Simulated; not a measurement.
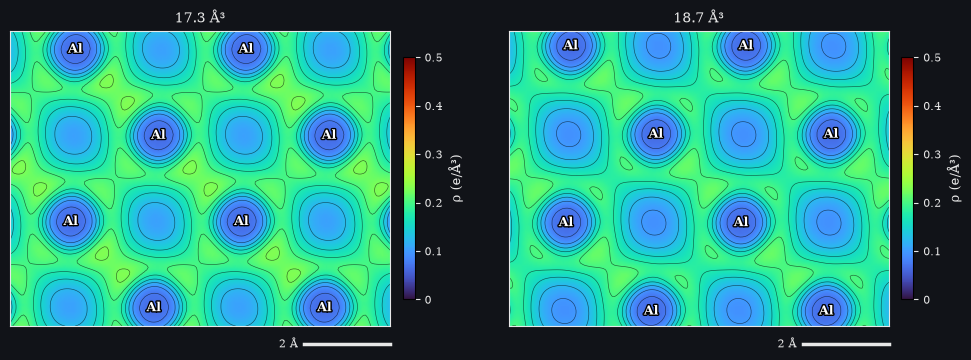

Al. The valence pseudo-density of cells scaled evenly to different volumes (given per atom above each panel), on the (11̄0) plane of each (indices in the axes of the cell below), at one length scale and on one colour scale.

A generated structure, not necessarily the stable one.

These are results of an electronic-structure code, DFT, PBEsol, plane waves (420 eV) with PAW, scalar-relativistic, not measurements.

Core electrons are frozen (PAW), and the valence fields are smoothed inside the atomic spheres.

The largest cell:

```
Al
1.0
    -3.36866    2.95216    1.39711
     2.95216   -3.36866    1.39711
     2.44164    2.44164   -2.15993
Al
2
Direct
  0.98966 0.01034 0.00000
  0.76034 0.23966 0.50000
```

| volume (Å³/atom) | Al–Al contact in the plane (Å) | ρ at its midpoint (e/Å³) | 
| --- | --- | --- |
| 17.33 | 2.783 | 0.220 | 
| 18.03 | 2.820 | ? | 
| 18.72 | 2.856 | 0.202 | 

What values belong in the row with question marks?

Over the known rows ln ρ falls by 1.17 per Å of Al–Al distance (the line through the two), which gives 0.211 e/Å³ at 2.820 Å; the calculation gives 0.210 e/Å³.

Time and hardware: 3 timed runs behind this (inputs of 2 atoms) needed 11 to 29 s of wall time each, on 2 threads of Arm Neoverse V1. The hosts were shared, so the times are rough. The program was a development build.
